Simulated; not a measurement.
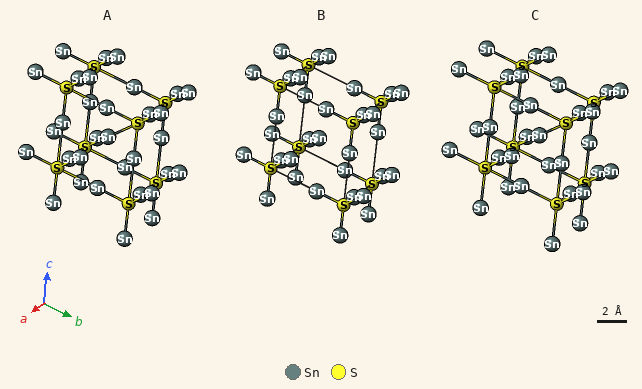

3 geometries from one relaxation of crystalline Sn4S (a generated structure, set up in I-43m) (coarse preliminary run), in shuffled order. A ball-and-stick model of the cell of the calculation, seen slightly off an axis.

The calculation used DFT PBE, scalar-relativistic, plane waves, PAW. Set-up: plane-wave cutoff 420 eV; k-point mesh 4 × 4 × 4; occupations gaussian; smearing width 0.1 eV; no spin polarisation; cell and atoms relaxed; force threshold 0.04 eV/Å; at most 70 steps.

**Put them in the order of the run, from the start to the converged end.**

B, A, C. They are steps 0, 2, 5, at +5.621 eV per cell of the calculation, +0.615 eV per cell of the calculation relative to the last. The energy falls by 5.621 eV per cell of the calculation in 4 accepted moves (5 points after the start). The largest force component goes from 3.9 to 0.0087 eV/Å. The pressure goes from 15.94 to −0.01 GPa. At 1 point the geometry stayed and the basis and grid were re-selected for the new cell (energy shift of 1.2 meV per cell of the calculation at most each time). The largest moves relative to the cell, 0.73 Å, are those of Sn atoms. S stays in place. Cell: a = b = c 5.864 → 5.759 Å (−1.8 %). Volume −5.3 %. Among the contacts that change: S–Sn 3.698 → 2.898 Å, S–Sn 2.166 → 2.861 Å. New near contacts form: S–Sn (3.70 → 2.90 Å). The space group, which depends on the tolerance, stays I-43m (No. 217).

The PBE cell relaxation behind this (5 atoms in its input) took 27 s of wall time on one thread of Arm Neoverse V1, with a peak memory of 0.36 GiB. Launch command: `dft run input.yaml --threads 1 --pin off --max-ram 2560MiB --backend cpu --events-out ev --progress --plain --runs-dir out`. The host was shared, so the time is rough. The program was a development build.
